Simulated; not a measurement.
System: AlGaN₂, space group I-42d (No. 122) (cell built by us, not taken from a database).

Starting cell:
```yaml
crystal:
  lattice:
    - [-2.21575, 2.21575, 4.43552]
    - [2.21575, -2.21575, 4.43552]
    - [2.21575, 2.21575, -4.43552]
  atoms:
    - { symbol: Al, position: [0.00000, 0.00000, 0.00000] }
    - { symbol: N, position: [0.37500, 0.36242, 0.48742] }
    - { symbol: Al, position: [0.75000, 0.25000, 0.50000] }
    - { symbol: N, position: [0.11242, 0.62500, 0.98742] }
    - { symbol: Ga, position: [0.50000, 0.50000, 0.00000] }
    - { symbol: N, position: [0.87500, 0.88758, 0.51258] }
    - { symbol: Ga, position: [0.25000, 0.75000, 0.50000] }
    - { symbol: N, position: [0.63758, 0.12500, 0.01258] }
```

Method: Born effective charges by linear response at the zone centre, in units of the proton charge, Cartesian axes of the given cell; DFT, r2SCAN, plane waves, PAW. Level: r2SCAN, no spin polarisation.

- periodic directions: 3
- potentials: PAW
- wave cutoff: 500 eV
- k mesh: 6×6×6

Predict the mean Born effective charge of each atom. The cases: Al 1; N 1; Al 2; N 2; Ga 1; N 3; Ga 2; N 4.

Ga 1 and Ga 2 share the largest size, 2.61 e, and the charges add up to 0.00 e. The diagonal components of each atom differ by at most 0.11 e. The Born charge xx, in e, is 2.608 for Al 1, −2.607 for N 1, 2.608 for Al 2, −2.581 for N 2, 2.581 for Ga 1, −2.607 for N 3, 2.581 for Ga 2 and −2.581 for N 4. The Born charge zz, in e, is 2.496 for Al 1, −2.583 for N 1, 2.496 for Al 2, −2.583 for N 2, 2.669 for Ga 1, −2.583 for N 3, 2.669 for Ga 2 and −2.583 for N 4.

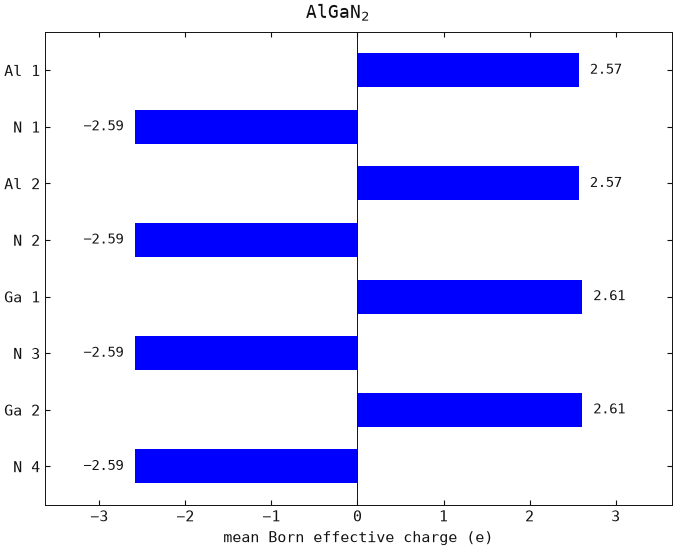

Note: empty bands loosely converged; reference bands not vouched for.

Cost: the run behind this (8 atoms in its input) needed 61 s of wall time on one NVIDIA H100 GPU, with 2 threads of AMD EPYC 7R13 (Zen 3). The host was shared, so the time is rough. The program was a development build.
